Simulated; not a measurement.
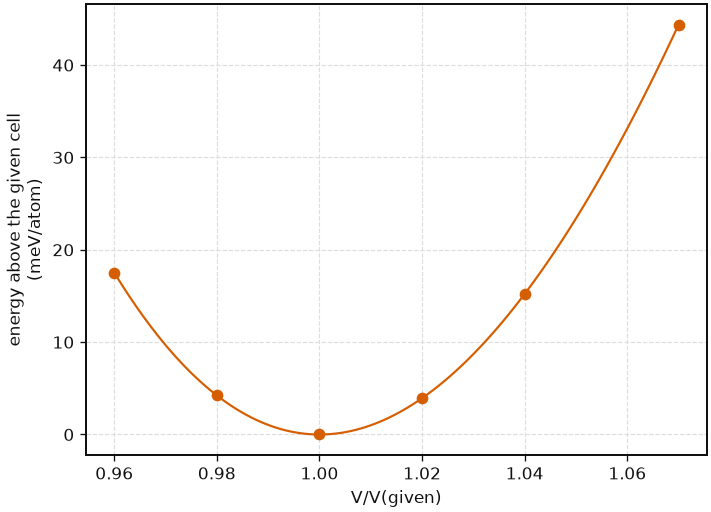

The plot gives the computed energy above the given cell against V/V(given) for HfN, space group Fm-3m (No. 225) (cell built by us, not taken from a database).

Structure:
```yaml
crystal:
  lattice:
    - [0.00000, 2.26239, 2.26239]
    - [2.26239, 0.00000, 2.26239]
    - [2.26239, 2.26239, 0.00000]
  atoms:
    - { symbol: Hf, position: [0.50000, 0.50000, 0.50000] }
    - { symbol: N, position: [0.00000, 0.00000, 0.00000] }
```

Calculation: plane-wave density functional theory, PAW datasets, Gaussian smearing 0.05 eV: equation of state, the given cell scaled in volume with shape and atoms relaxed at each volume (as far as symmetry leaves them free); third-order Birch-Murnaghan fit. Level: r2SCAN, no spin polarisation.

- PAW set: soft_2
- wave cutoff: 500 eV
- k mesh: 12×12×12
- symmetry use: detected

V(given) is 11.58 Å³/atom.

From this curve and the settings, what does the calculation give for the pressure at the same points?

The pressure falls from 12.6 GPa at V/V(given) 0.96 to −16.5 GPa at 1.07, and changes sign near 1.00.

| V/V(given) | pressure (GPa) |
| --- | --- |
| 0.96 | 12.6 |
| 0.98 | 6.0 |
| 1.00 | 0.0 |
| 1.02 | −5.4 |
| 1.04 | −10.2 |
| 1.07 | −16.5 |

Cost: 6 of the runs behind this (r2SCAN single point; inputs of 2 atoms) took 1.4 to 7.7 s of wall time each (median 1.8 s), on 4 threads of AMD EPYC 7R43 (Zen 3). Launch command: `dft run input.yaml --threads 4 --pin off --max-ram 7168MiB --backend cpu --events-out ev --progress --plain --runs-dir out`. The hosts were shared, and the program was a development build.
